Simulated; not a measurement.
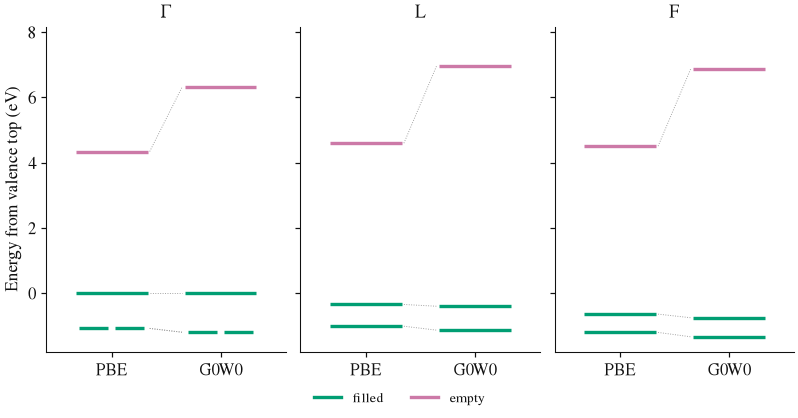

Levels at Γ, L and F in PBE and in G0W0, each set counted from its own valence top. Degenerate partners of corrected states are drawn at the same energy. In reduced coordinates of the cell that was run, L is (0.5, 0, 0) and F is (0.5, 0.5, 0).

System: SrCl$_{2}$, space group R3m, 3 atoms in the primitive cell, relaxed with r2SCAN+rVV10; a = 4.171 Å, c = 18.405 Å (hexagonal axes). Starting point: PBE, built-in PAW set, no spin polarisation, no spin-orbit coupling, 4×4×4 k mesh, 420 eV cutoff, fixed occupations. Many-body step: G0W0 with empty bands 150, screening cutoff 80 eV and frequency treatment contour deformation.

By how much does the gap open?

Over the k points that were corrected, the smallest gap goes from 4.34 eV in PBE (direct at Γ) to 6.33 eV in G0W0 (direct at Γ), a change of +1.99 eV (+46 %).

What are the quasiparticle weights at the band edges?

The quasiparticle weight (renormalisation factor) lies between 0.79 and 0.85 for the top filled and first empty levels.

Is the correction a rigid shift of the empty levels?

Counted from the valence top, the lowest empty level moves by +1.99 eV at Γ, +2.36 eV at L and +2.38 eV at F; over the 13 points that were corrected the shifts run from +1.99 to +2.41 eV: a spread of 0.42 eV on a mean of 2.31 eV, so one scissor shift describes this level only roughly. The top filled level also moves against the valence top, by −0.11 eV at (0.25, −0.50, −0.50).

| k point | PBE direct gap (eV) | G0W0 direct gap (eV) |
| --- | --- | --- |
| Γ | 4.34 | 6.33 |
| L | 4.95 | 7.37 |
| F | 5.15 | 7.64 |

The k mesh is coarse (spacing up to 0.44 Å⁻¹), so the values aren't converged. The cell was built by a generator and needn't be a form met in nature. Bands, cutoffs and mesh are finite, so these values aren't at the basis limit.

Time and hardware: the run behind this (3 atoms in its input) took 57 s of wall time on 2 threads of Arm Neoverse V2, with a peak memory of 0.5 GiB. Launch command: `dft run input.yaml --threads 2 --pin off --max-ram 3686MiB --backend cpu --events-out ev --progress --plain --runs-dir out`. The host was shared, and the program was a development build.
